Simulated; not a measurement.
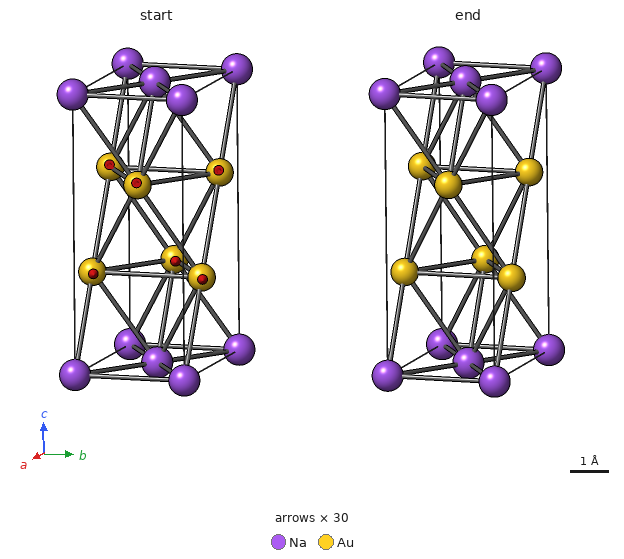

The structure of crystalline NaAu2 (a generated structure, set up in P-1) before (left) and after (right) a relaxation, at one scale. The red arrows give the displacements (the part carried along by the change of the cell is left out), 30 times their true length.

Style: ball-and-stick. Shown: the conventional cell (2 times the calculation's cell), from a free direction. Lengths and directions refer to the drawn axes.

These are results of an electronic-structure code, DFT PBE, scalar-relativistic, plane waves, PAW, not measurements. (plane-wave cutoff 420 eV; k-point mesh 18 × 18 × 6; occupations gaussian; smearing width 0.1 eV; no spin polarisation; cell and atoms relaxed; force threshold 0.01 eV/Å; at most 80 steps)

Describe what moved and what it gained.

Answer. The run was cut off at its time limit before it had confirmed the relaxation, so the last structure need not be the relaxed one. The energy falls by 1.1 meV per atom in 3 geometry steps. Largest force component: 0.013 eV/Å at the start, 0.022 eV/Å at the end. The pressure goes from −0.03 to 0.25 GPa. The largest moves relative to the cell, 0.020 Å, are those of Au atoms. Na stays in place. The volume changes by −0.4 %, with a 4.969 → 5.024 Å (+1.1 %), b 3.049 → 2.993 Å (−1.8 %), c 7.503 → 7.533 Å (+0.4 %), α 90.5° → 90.9°, β 91.2° → 91.4°, γ 88.4° → 87.6°. Near-neighbour distances that change, for instance: Na–Na 3.049 → 2.993 Å, Au–Au 3.049 → 2.993 Å, Au–Au 3.022 → 3.065 Å, Na–Na 2.951 → 2.978 Å. The space group stays P-1 (No. 2).

The PBE cell relaxation behind this (3 atoms in its input) was stopped at its time limit after 4.1 min of wall time on one thread of Arm Neoverse V2, with a peak memory of 1.3 GiB. The command was `dft run input.yaml --threads 1 --pin off --max-ram 2048MiB --backend cpu --events-out ev --progress --plain --runs-dir out`. The host was shared, and the program was a development build.
